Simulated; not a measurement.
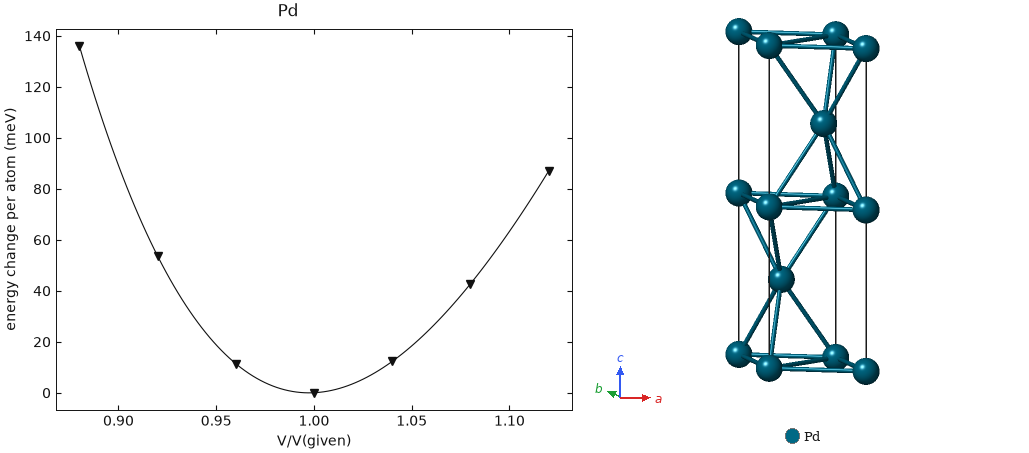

Plotted: energy change per atom against V/V(given) for Pd, space group P6_3/mmc (No. 194). The conventional cell is drawn beside the plot.

Cell as given: a = 2.803 Å, b = 2.803 Å, c = 9.236 Å, α = 90.00°, β = 90.00°, γ = 120.00°; 4 atoms.

Method: plane-wave DFT, scalar-relativistic PAW made under PBE with cores redone for the functional, no dispersion; the given relaxed cell is scaled uniformly, energy at zero smearing counts from the unscaled cell, pressure at the given Fermi-Dirac smearing is positive in compression. Level: revPBE, no spin polarisation.

| setting | value |
| --- | --- |
| wave cutoff | 420 eV |
| smearing width | 0.1 eV |
| k mesh | 15×15×4 |

V(given) is 15.71 Å³/atom.

Give the fitted equation-of-state parameters.

Answer. A third-order Birch–Murnaghan fit gives V0 = 15.67 Å³/atom, B0 = 152 GPa and B′ = 5.6.

Run times: 7 timed runs behind this (revPBE equation of state; inputs of 4 atoms) took 3.4 to 6.4 s of wall time each (median 4 s), on 2 threads (processor not recorded). The program was a development build.
